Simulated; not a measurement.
## Band-structure calculation of Ga2AsP (part 2 of 2)

Ga2AsP (8 atoms in the cell); DFT, HSE06, plane waves, PAW, no spin polarisation; cutoff 420 eV, 4×4×4 k-mesh, fixed occupations. The structure was built on a prototype by a generator; it need not be a known phase. The geometry comes from this level: r2SCAN.

Geometry of the input (Å; fractional positions):
```
-2.7790  2.7790  5.5530
2.7790  -2.7790  5.5530
2.7790  2.7790  -5.5530
P  0.0000  0.0000  0.0000
Ga 0.6250  0.6371  0.5121
P  0.2500  0.7500  0.5000
Ga 0.8871  0.3750  0.0121
As 0.5000  0.5000  0.0000
Ga 0.1250  0.1129  0.4879
As 0.7500  0.2500  0.5000
Ga 0.3629  0.8750  -0.0121
```

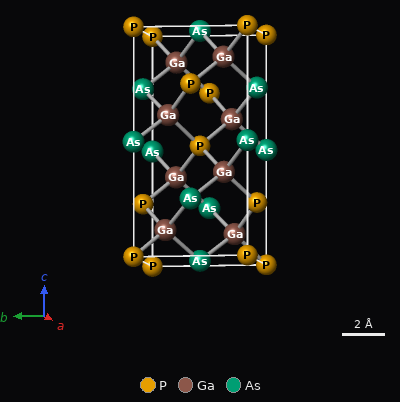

Fig. 1: The structure (ball-and-stick view of the cell 2 times as large as that of the calculation, set on its symmetry axes, seen at an oblique angle). An atom can appear more than once, as a periodic image.

Output, continued:
```
--- Forces (eV/Å), atoms counted from 1 ---
  atom   1  P     -0.00000000    -0.00000000     0.00000000
  atom   2  Ga     0.00326683     0.00000000    -0.00000000
  atom   3  P     -0.00000000     0.00000000     0.00000000
  atom   4  Ga     0.00000000     0.00326683    -0.00000000
  atom   5  As    -0.00000000     0.00000000     0.00000000
  atom   6  Ga    -0.00326683     0.00000000     0.00000000
  atom   7  As    -0.00000000    -0.00000000     0.00000000
  atom   8  Ga     0.00000000    -0.00326683    -0.00000000
  max |Σ_I F_I| component: 1.21e-17 eV/Å
--- Stress (GPa, compression-positive) ---
        0.639871       0.000000       0.000000
        0.000000       0.639871       0.000000
        0.000000      -0.000000       0.622257
  P = ⅓ Tr σ = 0.6340 GPa (6.340 kbar)
--- Band table (eV; the first three rows and the last of 13) ---
  k-point 0: bands = ["-31.1426", "-31.1422", "-31.1407", "-31.1407", "-31.1396", "-31.1396", "-31.1312", "-31.1306", "-31.1288", "-31.1285", "-10.1319", "-10.1173", "-10.1156", "-10.0463", "-10.0462", "-10.0462", "-10.0155", "-10.0148", "-9.9982", "-9.9982", "-9.9952", "-9.9952", "-9.9816", "-9.9683", "-9.9683", "-9.9563", "-9.9561", "-9.9507", "-9.9507", "-9.9422", "-6.6306", "-3.7329", "-3.5937", "-3.5308", "-0.1396", "0.1081", "0.1081", "3.3246", "3.3246", "3.5567", "3.5972", "4.3418", "4.3418", "7.2156", "7.2156", "7.2327", "9.2880", "9.3689", "9.6533", "11.8317", "11.8317", "11.8640"]
  k-point 1: bands = ["-31.1425", "-31.1422", "-31.1405", "-31.1405", "-31.1398", "-31.1398", "-31.1311", "-31.1307", "-31.1287", "-31.1286", "-10.1190", "-10.1080", "-10.1063", "-10.0666", "-10.0382", "-10.0349", "-10.0207", "-10.0202", "-10.0122", "-10.0116", "-10.0081", "-10.0021", "-9.9705", "-9.9612", "-9.9609", "-9.9587", "-9.9546", "-9.9521", "-9.9515", "-9.9480", "-6.0935", "-4.1722", "-4.1530", "-3.6957", "0.0593", "0.2264", "0.2666", "2.9799", "3.7323", "3.7905", "4.1571", "4.7154", "5.1420", "5.1504", "5.8691", "6.9325", "9.9702", "10.7550", "11.2870", "11.3471", "12.1501", "12.1829"]
  k-point 2: bands = ["-31.1424", "-31.1424", "-31.1402", "-31.1402", "-31.1401", "-31.1401", "-31.1308", "-31.1308", "-31.1286", "-31.1286", "-10.1024", "-10.1024", "-10.0950", "-10.0950", "-10.0260", "-10.0260", "-10.0254", "-10.0254", "-10.0215", "-10.0215", "-10.0195", "-10.0195", "-9.9587", "-9.9587", "-9.9558", "-9.9558", "-9.9524", "-9.9524", "-9.9512", "-9.9512", "-4.7554", "-4.7554", "-4.5371", "-4.5371", "-0.0018", "-0.0018", "1.2654", "1.2654", "3.5696", "3.5696", "5.7917", "5.7917", "6.0051", "6.0051", "6.1424", "6.1424", "9.3286", "9.3286", "11.0109", "11.0109", "12.6979", "12.6979"]
  k-point 12: bands = ["-31.1424", "-31.1424", "-31.1409", "-31.1409", "-31.1394", "-31.1394", "-31.1310", "-31.1310", "-31.1286", "-31.1286", "-10.1320", "-10.1320", "-10.0926", "-10.0926", "-10.0215", "-10.0215", "-10.0211", "-10.0211", "-9.9956", "-9.9956", "-9.9946", "-9.9946", "-9.9819", "-9.9819", "-9.9676", "-9.9676", "-9.9489", "-9.9489", "-9.9416", "-9.9416", "-5.5712", "-5.5712", "-3.6691", "-3.6691", "-0.1314", "-0.1314", "3.0591", "3.0591", "4.2616", "4.2616", "4.3653", "4.3653", "5.4027", "5.4027", "5.4616", "5.4616", "9.3623", "9.3623", "9.6627", "9.6627", "10.0389", "10.0389"]
```

File rho_z.tsv:
```
# z_ang	rho[e/angstrom^3]
# format = dft-planar-average/11
# lattice	-2.778989176	2.778989176	5.553025369
# lattice	2.778989176	-2.778989176	5.553025369
# lattice	2.778989176	2.778989176	-5.553025369
# sites	8
# site	15	0.000000000	0.000000000	0.000000000
# site	31	1.456823339	1.389494588	4.164769026
# site	15	2.778989176	-0.000000000	2.776512684
# site	31	-1.389494588	1.456823339	6.941281711
# site	33	0.000000000	0.000000000	5.553025369
# site	31	1.322165837	1.389494588	-1.388256342
# site	33	-0.000000000	2.778989176	2.776512684
# site	31	1.389494588	-1.456823339	6.941281711
0.000000	1.263783e0
0.141730	1.202666e0
0.283461	1.041652e0
0.425191	8.339069e-1
0.566922	6.337641e-1
0.708652	4.741046e-1
0.850383	3.625860e-1
0.992113	2.911499e-1
1.133844	2.472527e-1
1.275574	2.204725e-1
1.417305	2.043521e-1
1.559035	1.956234e-1
1.700765	1.928509e-1
1.842496	1.956234e-1
1.984226	2.043521e-1
2.125957	2.204725e-1
2.267687	2.472527e-1
2.409418	2.911499e-1
2.551148	3.625860e-1
2.692879	4.741046e-1
2.834609	6.337641e-1
2.976340	8.339069e-1
3.118070	1.041652e0
3.259801	1.202666e0
3.401531	1.263783e0
3.543261	1.202666e0
3.684992	1.041652e0
3.826722	8.339069e-1
3.968453	6.337641e-1
4.110183	4.741046e-1
4.251914	3.625860e-1
4.393644	2.911499e-1
4.535375	2.472527e-1
4.677105	2.204725e-1
4.818836	2.043521e-1
4.960566	1.956234e-1
5.102296	1.928509e-1
5.244027	1.956234e-1
5.385757	2.043521e-1
5.527488	2.204725e-1
5.669218	2.472527e-1
5.810949	2.911499e-1
5.952679	3.625860e-1
6.094410	4.741046e-1
6.236140	6.337641e-1
6.377871	8.339069e-1
6.519601	1.041652e0
6.661332	1.202666e0
```

File v_z.tsv:
```
# z_ang	v_es[eV]	v_tot[eV]
# format = dft-planar-average/11
# xc	hse06
# density_cutoff_ev	1680
# datasets	P=:simpson_from_first_knot:soft:fock:shift=0	Ga=:simpson_from_first_knot:soft:fock:shift=0	As=:simpson_from_first_knot:soft:fock:shift=0
# lattice	-2.778989176	2.778989176	5.553025369
# lattice	2.778989176	-2.778989176	5.553025369
# lattice	2.778989176	2.778989176	-5.553025369
# sites	8
# site	15	0.000000000	0.000000000	0.000000000
# site	31	1.456823339	1.389494588	4.164769026
# site	15	2.778989176	-0.000000000	2.776512684
# site	31	-1.389494588	1.456823339	6.941281711
# site	33	0.000000000	0.000000000	5.553025369
# site	31	1.322165837	1.389494588	-1.388256342
# site	33	-0.000000000	2.778989176	2.776512684
# site	31	1.389494588	-1.456823339	6.941281711
0.000000	2.918069e0	-5.314564e0
0.141730	2.959225e0	-5.250740e0
0.283461	3.085997e0	-5.062703e0
0.425191	3.306495e0	-4.758297e0
0.566922	3.629400e0	-4.344022e0
0.708652	4.058787e0	-3.822652e0
0.850383	4.589725e0	-3.199862e0
0.992113	5.203966e0	-2.496643e0
1.133844	5.865567e0	-1.755986e0
1.275574	6.517670e0	-1.040289e0
1.417305	7.085272e0	-4.252803e-1
1.559035	7.480084e0	4.190463e-4
1.700765	7.622510e0	1.539118e-1
1.842496	7.480084e0	4.190463e-4
1.984226	7.085272e0	-4.252803e-1
2.125957	6.517670e0	-1.040289e0
2.267687	5.865567e0	-1.755986e0
2.409418	5.203966e0	-2.496643e0
2.551148	4.589725e0	-3.199862e0
2.692879	4.058787e0	-3.822652e0
2.834609	3.629400e0	-4.344022e0
2.976340	3.306495e0	-4.758297e0
3.118070	3.085997e0	-5.062703e0
3.259801	2.959225e0	-5.250740e0
3.401531	2.918069e0	-5.314564e0
3.543261	2.959225e0	-5.250740e0
3.684992	3.085997e0	-5.062703e0
3.826722	3.306495e0	-4.758297e0
3.968453	3.629400e0	-4.344022e0
4.110183	4.058787e0	-3.822652e0
4.251914	4.589725e0	-3.199862e0
4.393644	5.203966e0	-2.496643e0
4.535375	5.865567e0	-1.755986e0
4.677105	6.517670e0	-1.040289e0
4.818836	7.085272e0	-4.252803e-1
4.960566	7.480084e0	4.190463e-4
5.102296	7.622510e0	1.539118e-1
5.244027	7.480084e0	4.190463e-4
5.385757	7.085272e0	-4.252803e-1
5.527488	6.517670e0	-1.040289e0
5.669218	5.865567e0	-1.755986e0
5.810949	5.203966e0	-2.496643e0
5.952679	4.589725e0	-3.199862e0
6.094410	4.058787e0	-3.822652e0
6.236140	3.629400e0	-4.344022e0
6.377871	3.306495e0	-4.758297e0
6.519601	3.085997e0	-5.062703e0
6.661332	2.959225e0	-5.250740e0
```

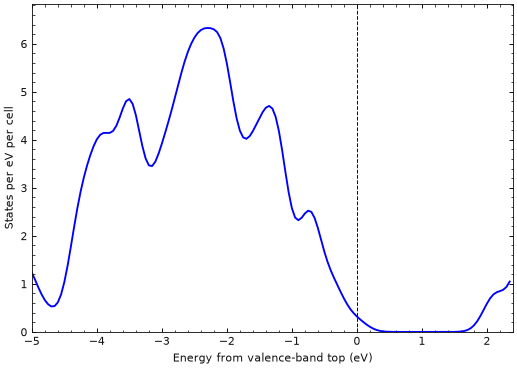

Fig. 2: Density of states (the curve is built from the levels of the k mesh with Gaussians 0.4 eV wide, which also blur the band edges), with energies from the valence-band top. There is a gap of 2.06 eV on the k-point mesh. The curves stop near 2.4 eV above the Fermi level, where the computed bands end. Small ripples come from the finite k-point mesh.

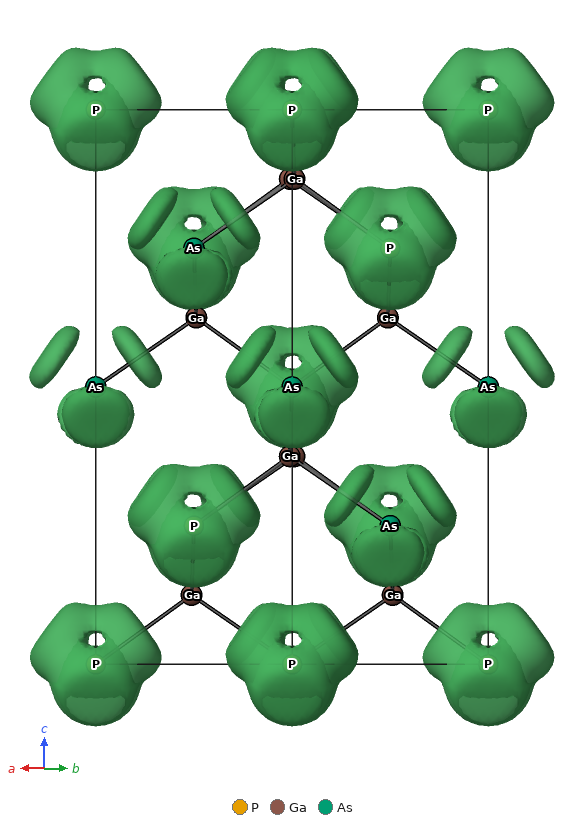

Fig. 3: Isosurface of the electron localisation function at 0.7 (green), seen along [110]. Core shells and regions of very low density are left out. Sticks mark near contacts. The outline is the cell set on symmetry axes. Values along some short contacts: Ga–P (2.37 Å): the ELF is about 0.80 at the midpoint. The plotted fields are those of the smooth pseudo-waves, so they aren't physical inside the PAW spheres.

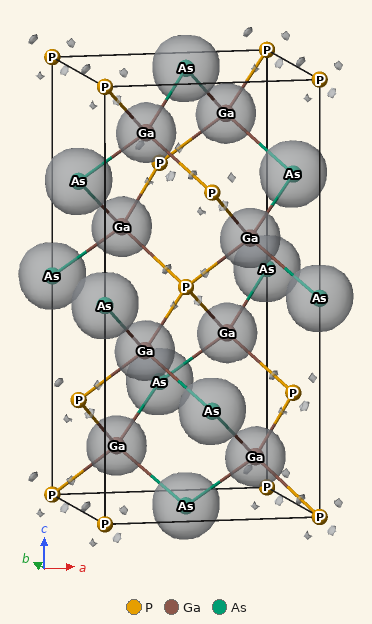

Fig. 4: Isosurface of the valence pseudo-density at 0.8 e/Å³ (grey), seen slightly off an axis. Sticks mark near contacts. The outline is the cell set on symmetry axes. At this value the density breaks into separate islands; it holds about 65 % of the electrons treated as valence (semicore included). It is pinched off along the Ga–P (2.37 Å) and Ga–As (2.45 Å) contacts. On the grid the lowest density along these lines, outside the cores, is 0.53 e/Å³ (Ga–P, 2.37 Å) and 0.48 e/Å³ (Ga–As, 2.45 Å).

Key numbers:

| quantity | value |
| --- | --- |
| outcome | converged |
| space group (tolerance 0.01 Å) | I-42d (122) |
| electrons treated | 92 |
| free energy | −26364.3919 eV |
| Fermi energy | 7.233 eV |
| gap on the k-point mesh | 2.06 eV |
| pressure | 0.63 GPa |
| largest force (length of the vector) | 0.003 eV/Å |
| hardware | 4 threads of Arm Neoverse V2, 24 GiB of memory available, shared host |
| wall time | 3.3 min (CPU time 12 min) |
| peak memory | 3.3 GiB |

Warnings of the run: the exchange loop's threshold is looser than advised for the stress; the SCF threshold is looser than advised for the printed stress.
